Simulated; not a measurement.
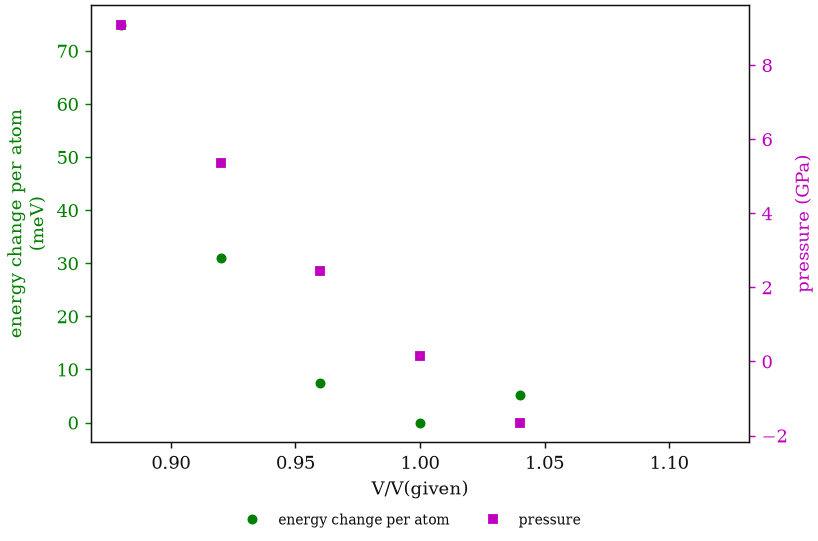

Plotted: energy change per atom and pressure against V/V(given) for In, space group Fm-3m (No. 225).

The given structure:
```
CELL_PARAMETERS angstrom
0.00000 2.30730 2.30730
2.30730 0.00000 2.30730
2.30730 2.30730 0.00000
ATOMIC_POSITIONS crystal
In 0.00000 0.00000 0.00000
```

Calculation: plane-wave DFT, scalar-relativistic PAW made under PBE with cores redone for the functional, no dispersion; the given relaxed cell is scaled uniformly, energy at zero smearing counts from the unscaled cell, pressure at the given Fermi-Dirac smearing is positive in compression. Level: LDA, no spin polarisation.

- wave cutoff: 420 eV
- smearing width: 0.1 eV
- k mesh: 13×13×13

V(given) is 24.57 Å³/atom.

The points at V/V(given) 1.08 and 1.12 are left out of the plot. What values does the calculation give there?

| V/V(given) | energy change per atom (meV) | pressure (GPa) |
| --- | --- | --- |
| 1.08 | 20.19 | −3.05 |
| 1.12 | 42.85 | −4.14 |

Cost: 7 timed runs behind this took 1.2 to 1.7 s of wall time each (median 1.2 s), on 2 threads (processor not recorded). The program was a development build.
